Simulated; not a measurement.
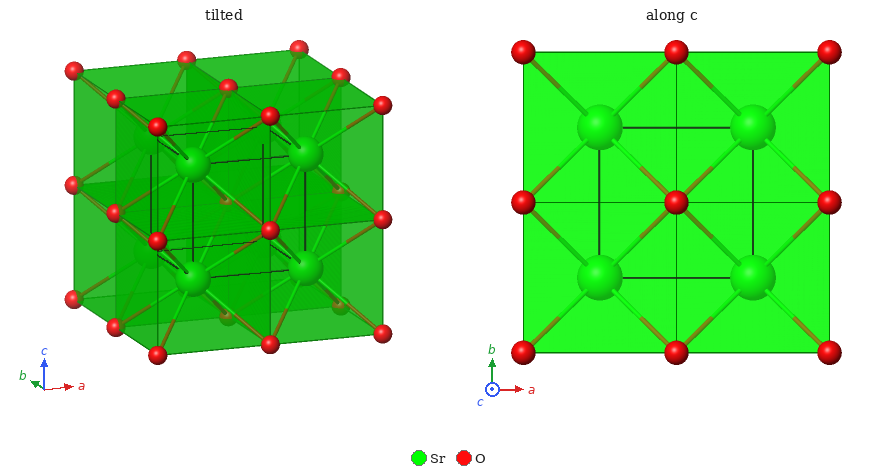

The figure gives a polyhedral picture of the atoms, viewed slightly off an axis and along the c axis. Thin lines show the unit cell, with boundary atoms drawn in all their periodic places. Some neighbours outside the box are added.

SrO, a = 3.161 Å, b = 3.103 Å, c = 3.103 Å, α = 90.00°, β = 90.00°, γ = 90.00°. Strictly the space group is P4/mmm (No. 123, within 0.01 Å). It is a distorted form of a primitive cubic structure, space group Pm-3m (No. 221) within 0.25 Å: caesium chloride (CsCl, B2) type. It goes back to a structure type filled with these elements by a generator (whether the compound takes this form wasn't checked). The cell was then strained or its atoms displaced on purpose. It was run through an electronic-structure code as a DFT input.

This one geometry was computed with an electronic-structure code (DFT, plane waves, PAW) at three levels of theory: r2SCAN, HSE06 and PBE. It was relaxed with r2SCAN and then strained.

Which level gives the highest pressure at this volume, and what does that say about its equilibrium volume?

Answer. Highest: PBE (1.0 GPa), which points to the largest equilibrium volume. Lowest, with the smallest volume: r2SCAN (-1.8 GPa) and HSE06 (-2.0 GPa). Levels within 0.5 GPa of each other can't be told apart.

How does the band gap change with the level of theory?

Answer. PBE: a gap of 2.75 eV, indirect; r2SCAN: a gap of 3.25 eV, indirect; HSE06: a gap of 4.26 eV, indirect.

Collect the results in a table.

Answer.
| level | cutoff (eV) | k-mesh of the run's cell | gap (eV) | pressure (GPa) |
| --- | --- | --- | --- | --- |
| r2SCAN | 500 | 8×8×8 | 3.25 | -1.8 |
| HSE06 | 420 | 6×6×6 | 4.26 | -2.0 |
| PBE | 420 | 8×8×8 | 2.75 | 1.0 |

Gaps are taken on the k-mesh, the band path or extra points of each run.

Wall-clock times with 2 atoms in the input: PBE single point, 1.5 s; r2SCAN single point, 2.8 s; HSE06 single point, 34 s. They ran on 4 threads (processor not recorded). Launch command: `dft run input.yaml --threads 4 --pin off --max-ram 3686MiB --backend cpu --events-out ev --progress --plain --runs-dir out`. This isn't a like-for-like benchmark. The program was a development build.
